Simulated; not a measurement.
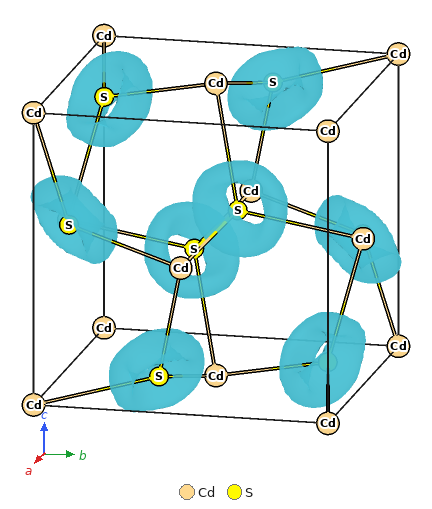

CdS₂. Isosurface of the electron localisation function at 0.85 (cyan), seen slightly off an axis. Only the valence region is drawn (cores and ρ < 0.01 e/Å³ removed). Sticks mark near contacts.

Space group Pa-3; a generated structure, not necessarily the stable one; changed on purpose from its base cell (volume × 0.88, shape and atoms relaxed); computed pressure about 10 GPa in this cell.

The calculation used an electronic-structure code, DFT PBE, scalar-relativistic, plane waves, PAW.

In a PAW calculation such maps are meaningful between the atoms, not at the nuclei.

```
Cd S
1.0
     6.13559    0.00000    0.00000
     0.00000    6.13559    0.00000
     0.00000    0.00000    6.13559
Cd S
4 8
Cartesian
  0.0000 3.0678 3.0678
  3.0678 0.0000 3.0678
  3.0678 3.0678 0.0000
  0.0000 0.0000 0.0000
  5.5401 0.5955 3.6633
  0.5955 5.5401 2.4723
  0.5955 3.6633 5.5401
  5.5401 2.4723 0.5955
  3.6633 5.5401 0.5955
  2.4723 0.5955 5.5401
  3.6633 3.6633 3.6633
  2.4723 2.4723 2.4723
```

> What do the ELF domains correspond to?

The ELF exceeds this value in eight regions wrapped around S (the valence shell of each), counted in one cell of 12 atoms. Regions shared between cells count once. Profiles from the grid: S–S (2.06 Å): the ELF peaks at about 0.80 between the atoms: localised, covalent bonding. Cd–S (2.61 Å): the ELF peaks at about 0.90 in the valence shell of S, 0.8 Å from its nucleus, and drops to about 0.15 between the two atoms.

Run time: the PBE relaxation behind this (12 atoms in its input) took 57 s of wall time on one thread of Intel Xeon at 2.5 GHz (Skylake/Cascade Lake), with a peak memory of 0.56 GiB. Command: `dft run input.yaml --threads 1 --pin off --max-ram 2560MiB --backend cpu --events-out ev --progress --plain --runs-dir out`. The host was shared, so the time is rough. The program was a development build.
